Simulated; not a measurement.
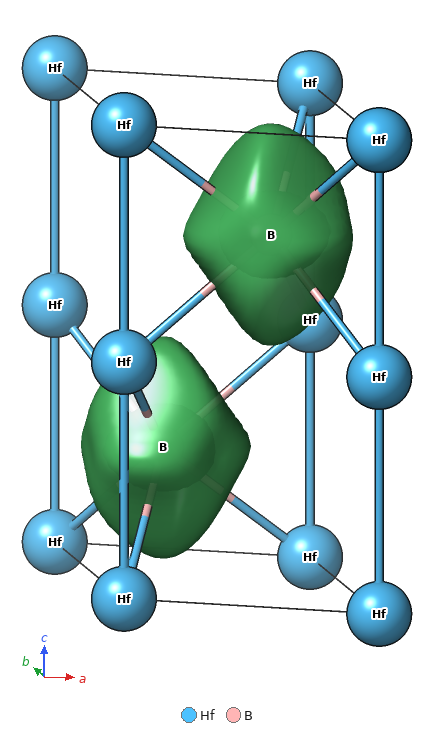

*HfB. Isosurface of the electron localisation function at 0.65 (green), seen slightly off an axis. Only the valence region is drawn (cores and ρ < 0.01 e/Å³ removed). Sticks mark near contacts.*

Space group P6₃/mmc; a generated structure, not necessarily the stable one.

The calculation used DFT PBE, scalar-relativistic, plane waves, PAW.

Where are the electrons localised?

The surface consists of two regions wrapped around B (the valence shell of each), counted in one cell of 4 atoms. Any copies at cell faces, edges or corners count once.

Values along some short contacts:
Hf–B (2.47 Å): the ELF peaks at about 0.75 in the valence shell of B, 0.8 Å from its nucleus, and is about 0.25 at the midpoint. Hf–Hf (3.07 Å): the ELF is about 0.30 at the midpoint: no shared electron pair shows on this line.

Does the calculation give a band gap?

It is metallic or semimetallic at this level of theory: no gap opens.

Cost: the PBE single point behind this (4 atoms in its input) took 50 s of wall time on one thread of Arm Neoverse V1, with a peak memory of 0.69 GiB. The host was shared with other jobs. The program was a development build.
